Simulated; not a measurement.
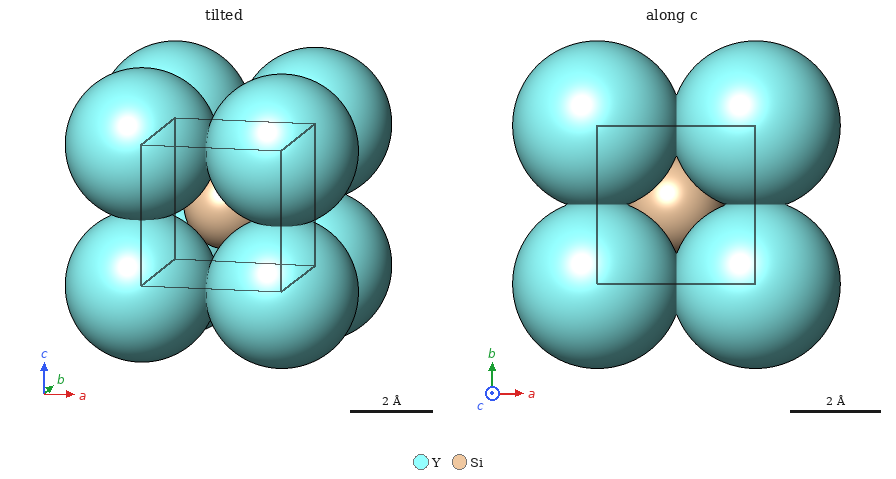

We look at a space-filling model of the crystal slightly off an axis and along the c axis. The lines enclose the conventional unit cell; boundary atoms appear with their images.

YSi, caesium chloride (CsCl, B2) type, space group Pm-3m (No. 221), a = 3.540 Å, b = 3.540 Å, c = 3.540 Å, α = 90.00°, β = 90.00°, γ = 90.00°. The initial geometry was a structure type filled with these elements by a generator (whether the compound takes this form wasn't checked). Earlier steps of the study, as a rule a relaxation of our own, may have changed the cell and positions, so they can lie some per cent off the listed ones. The program was used for an electronic-structure calculation on it.

This one geometry was computed with an electronic-structure code (DFT, plane waves, PAW) at five levels of theory: r2SCAN, PBEsol, PBE with spin-orbit coupling, PBE and LDA.

Which level gives the highest pressure at this volume, and what does that say about its equilibrium volume?

Highest: r2SCAN (0.4 GPa), PBE with spin-orbit coupling (0.0 GPa) and PBE (0.0 GPa), which points to the largest equilibrium volume. Lowest, with the smallest volume: LDA (-4.7 GPa). Levels within 0.5 GPa of each other can't be told apart.

How does the band gap change with the level of theory?

All levels give a metal.

Collect the results in a table.

| level | cutoff (eV) | k-mesh of the run's cell | gap (eV) | pressure (GPa) |
| --- | --- | --- | --- | --- |
| r2SCAN | 500 | 10×10×10 | metal | 0.4 |
| PBEsol | 420 | 10×10×10 | metal | -2.7 |
| PBE with spin-orbit coupling | 420 | 10×10×10 | metal | 0.0 |
| PBE | 420 | 10×10×10 | metal | 0.0 |
| LDA | 420 | 10×10×10 | metal | -4.7 |

Gaps are taken on the k-mesh or band path of each run.

Wall times with 2 atoms in the input: LDA single point, 1.1 s; PBEsol single point, 1.1 s; r2SCAN single point, 3.1 s; PBE single point, 6.7 s; PBE single point with spin-orbit coupling, 7 s. They ran on 2 threads of Arm Neoverse V2. Launch command: `dft run input.yaml --threads 2 --pin off --max-ram 2662MiB --backend cpu --events-out ev --progress --plain --runs-dir out`. The times give a sense of scale, and aren't a controlled comparison. The hosts were shared, so the times are rough. The program was a development build.
